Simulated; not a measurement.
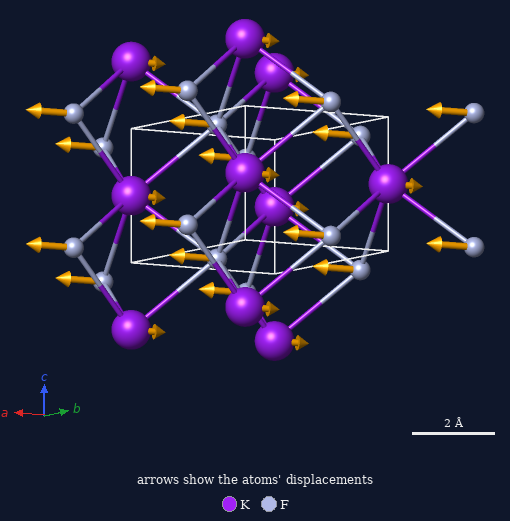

The lowest optical mode of crystalline KF (a generated structure), space group P-6m2 (No. 187), at the zone centre. The orange arrows give the relative displacements of the atoms. Style: ball-and-stick. Shown: the cell of the calculation, from a free direction.

The calculation used DFT PBE, scalar-relativistic, plane waves, PAW.

Input
```yaml
crystal:
  lattice:
    - [3.6926403666, 0.0, 0.0]
    - [-1.8463201833, 3.1979203645, 0.0]
    - [0.0, 0.0, 3.3618960299]
  atoms:
    - { symbol: K, position: [0.0, 0.0, 0.5] }
    - { symbol: F, position: [0.6666666667, 0.3333333333, 0.0] }
basis:
  ecutwfc: 420
kpoints:
  mp_grid: { grid: [6, 6, 8] }
hamiltonian:
  xc: pbe
scf:
  occupations: { method: fixed }
output:
  eigenvalues: true
phonons:
  method: dfpt
  dielectric: true
  rigid_motions: translations
  eigenvectors: true
  qmesh: [3, 3, 4]
  temperatures: { t_max: 1000, t_step: 100 }
  qpath:
    path:
      - [[0.0, 0.0, 0.0], [0.5, 0.0, 0.0], [0.33333333, 0.33333333, 0.0], [0.0, 0.0, 0.0], [0.0, 0.0, 0.5], [0.5, 0.0, 0.5], [0.33333333, 0.33333333, 0.5], [0.0, 0.0, 0.5]]
      - [[0.5, 0.0, 0.5], [0.5, 0.0, 0.0]]
      - [[0.33333333, 0.33333333, 0.5], [0.33333333, 0.33333333, 0.0]]
    npoints: 8
```

Command:
```bash
dft run input.yaml --threads 1 --pin off --max-ram 2560MiB --backend cpu --events-out ev --progress --plain --runs-dir out
```

Frequencies are those without the non-analytic (LO–TO) term.

**Is this crystal at a minimum with respect to the drawn distortion?**

Yes: this softest mode has a real frequency, and so have all others here. That speaks for this wave vector alone: the rest of the zone isn't judged here. This is the E′ mode (doubly degenerate; one member of the set is drawn) at 161 cm⁻¹, the lowest optical level, infrared- and Raman-active by symmetry. The F sublattice moves against the K sublattice, along a; the kinetic energy is shared as F 67 %, K 33 %. Its infrared intensity is 4.4 (D/Å)²/amu for the set.

Cost: the PBE phonon run behind this took 2.3 min of wall time on one thread of AMD EPYC 7B13 (Zen 3), with a peak memory of 0.59 GiB. The host was shared, so the time is rough. The program was a development build.
